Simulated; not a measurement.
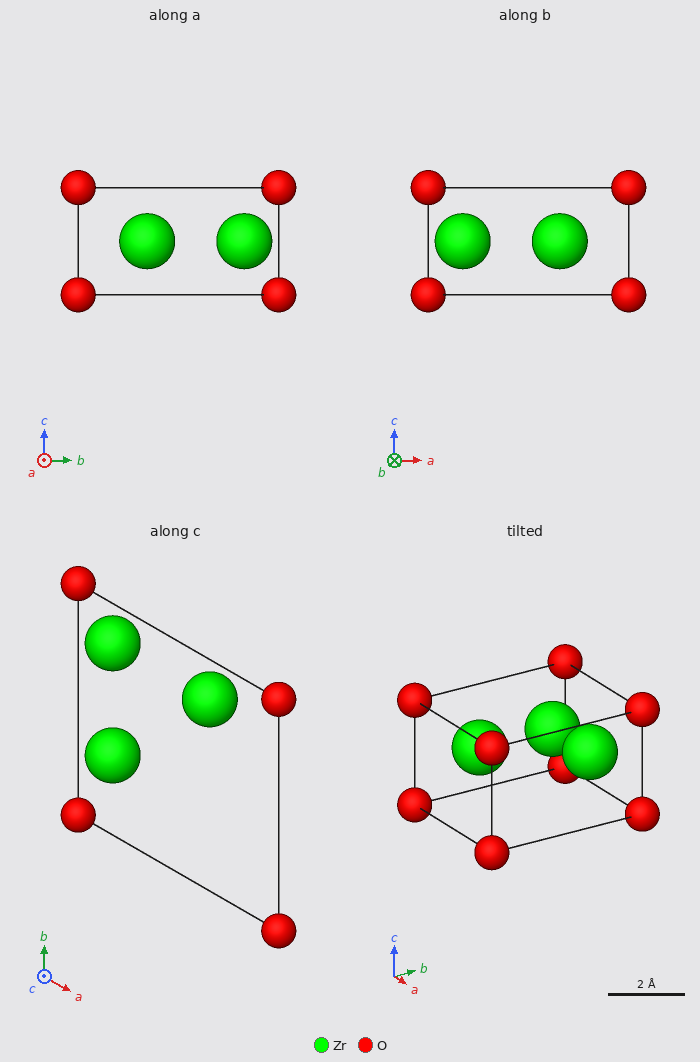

A spheres-only rendering, viewed along the a axis, along the b axis, along the c axis and slightly off an axis. The conventional unit cell is drawn as a box.

Lattice parameters: a = 6.1419 Å, b = 6.1419 Å, c = 2.8445 Å, α = 90.000°, β = 90.000°, γ = 120.000°.

Question: Give the structure in the form of a CIF with its space group and independent sites, with free fractional coordinates to two decimals.

Answer:
```cif
data_structure
_symmetry_space_group_name_H-M 'P -6 m 2'
_symmetry_Int_Tables_number 187
_cell_length_a 6.1419
_cell_length_b 6.1419
_cell_length_c 2.8445
_cell_angle_alpha 90.000
_cell_angle_beta 90.000
_cell_angle_gamma 120.000
_cell_volume 92.93
loop_
_atom_site_label
_atom_site_type_symbol
_atom_site_symmetry_multiplicity
_atom_site_Wyckoff_symbol
_atom_site_fract_x
_atom_site_fract_y
_atom_site_fract_z
_atom_site_occupancy
Zr1 Zr 3 k 0.17 0.83 0.50 1
O1 O 1 a 0.00 0.00 0.00 1
```

The model was built from a random cell made by a generator, so it need not be a real form of the compound. Atoms and cell were optimised with DFT PBE, scalar-relativistic, plane waves, PAW.

Cost: the PBE cell relaxation behind this (4 atoms in its input) took 3.7 min (wall time) on one thread of Arm Neoverse V2, with a peak memory of 0.58 GiB. Command: `dft run input.yaml --threads 1 --pin off --max-ram 2560MiB --backend cpu --events-out ev --progress --plain --runs-dir out`. The host was shared, so the time is rough. The program was a development build.
